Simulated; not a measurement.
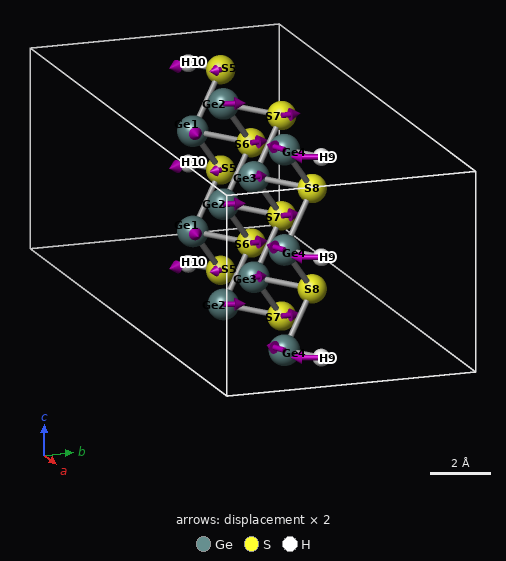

This is a relaxation of a wire of composition Ge$_{2}$HS$_{2}$. The starting structure is drawn; purple arrows show the displacements (the part carried along by the change of the cell is left out), magnified 2 times.

The picture is a ball-and-stick view of the 2 repeat of the cell, with the vacuum cut short, seen slightly off an axis.

Case: zigzag ribbon, 4 formula units a period, edges capped with H, edge spins opposed.

All numbers below come from DFT PBE, scalar-relativistic, plane waves, PAW. Set-up: plane-wave cutoff 420 eV; k-point mesh 1 × 1 × 15; occupations gaussian; smearing width 0.05 eV; collinear spin; cell relaxed at fixed a, b, alpha, beta, gamma; force threshold 0.02 eV/Å; at most 45 steps.

Question: What did the optimiser do to the structure, and how much energy did it gain?

Answer: Over 16 accepted moves (18 points after the start) the energy falls by 0.223 eV per cell of the calculation. The largest force component goes from 0.85 to 0.0094 eV/Å. The line search rejected the trial step at point 10 of the run, counted from 0. The SCF was repeated once at an unchanged geometry on a basis and grid sized afresh for the cell, which shifted the energy by 1.1 meV per cell of the calculation at most. H9 moves most relative to the centre of the atoms: 0.52 Å. By element the largest moves are H 0.52 Å, Ge 0.44 Å, S 0.34 Å. Along the periodic axis the drawn cell goes c 6.989 → 7.142 Å (+2.2 %). Near-neighbour distances that change, for instance: Ge2–S7 2.429 → 2.327 Å, Ge1–S6 2.429 → 2.349 Å, Ge3–S7 2.429 → 2.505 Å, Ge1–S5 2.429 → 2.499 Å. Bond angles that change, for instance: Ge3–S8–Ge4 92.0° → 84.6°, Ge1–S6–Ge2 92.0° → 86.5°, S6–Ge2–S7 92.0° → 94.5°. The program noted that the starting moments weren't kept.

The PBE cell relaxation behind this (10 atoms in its input) took 10 min of wall time on 4 threads of Intel Xeon Platinum 8259CL (Skylake/Cascade Lake), with a peak memory of 1.7 GiB. Command: `dft run input.yaml --threads 4 --pin off --max-ram 11264MiB --backend cpu --events-out ev --progress --plain --runs-dir out`. The host was shared with other jobs. The program was a development build.
